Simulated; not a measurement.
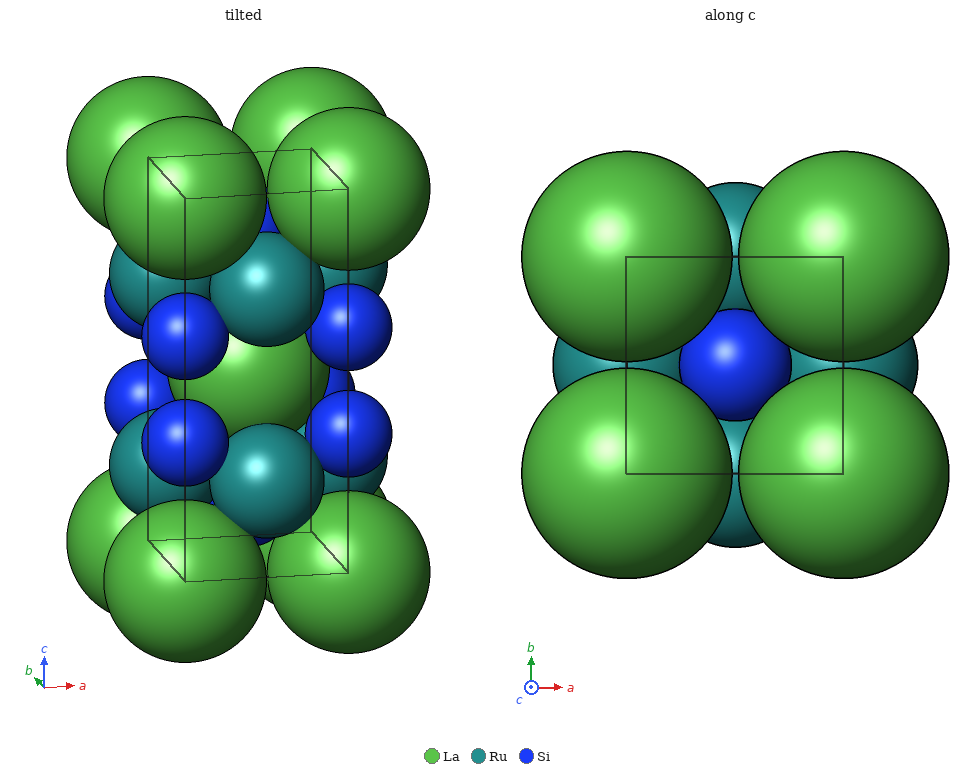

A space-filling rendering, viewed slightly off an axis and along the c axis. Atoms at the boundary of the conventional unit cell (the box) are drawn once for each face, edge or corner they touch.

LaSi₂Ru₂, ThCr₂Si₂ type, space group I4/mmm (No. 139), a = 4.239 Å, b = 4.239 Å, c = 9.997 Å, α = 90.00°, β = 90.00°, γ = 90.00°. The initial geometry was a structure type known for this compound. Earlier steps of the study may have refined or changed the cell and positions. A calculation with the program used it as input.

This one geometry was computed with an electronic-structure code (DFT, plane waves, PAW) at four levels of theory: r2SCAN, PBE with spin-orbit coupling, LDA and PBEsol.

Q: Which level gives the highest pressure at this volume, and what does that say about its equilibrium volume?

A: Highest: PBE with spin-orbit coupling (0.0 GPa), which points to the largest equilibrium volume. Lowest, with the smallest volume: LDA (-7.9 GPa). Levels within 0.5 GPa of each other can't be told apart.

Q: How does the band gap change with the level of theory?

A: All levels give a metal.

Q: Collect the results in a table.

A:
| level | cutoff (eV) | k-mesh of the run's cell | gap (eV) | pressure (GPa) |
| --- | --- | --- | --- | --- |
| r2SCAN | 500 | 10×10×10 | metal | -1.8 |
| PBE with spin-orbit coupling | 420 | 10×10×10 | metal | 0.0 |
| LDA | 420 | 10×10×10 | metal | -7.9 |
| PBEsol | 420 | 10×10×10 | metal | -4.8 |

Gaps are taken on the k-mesh, the band path or extra points of each run.

Wall times with 5 atoms in the input: LDA single point, 5.5 s; PBEsol single point, 5.6 s; r2SCAN single point, 14 s; PBE single point with spin-orbit coupling, 57 s. They ran on 4 threads of Arm Neoverse V1. Launch command: `dft run input.yaml --threads 4 --pin off --max-ram 8192MiB --backend cpu --events-out ev --progress --plain --runs-dir out`. This isn't a like-for-like benchmark. The hosts were shared with other jobs. The program was a development build.
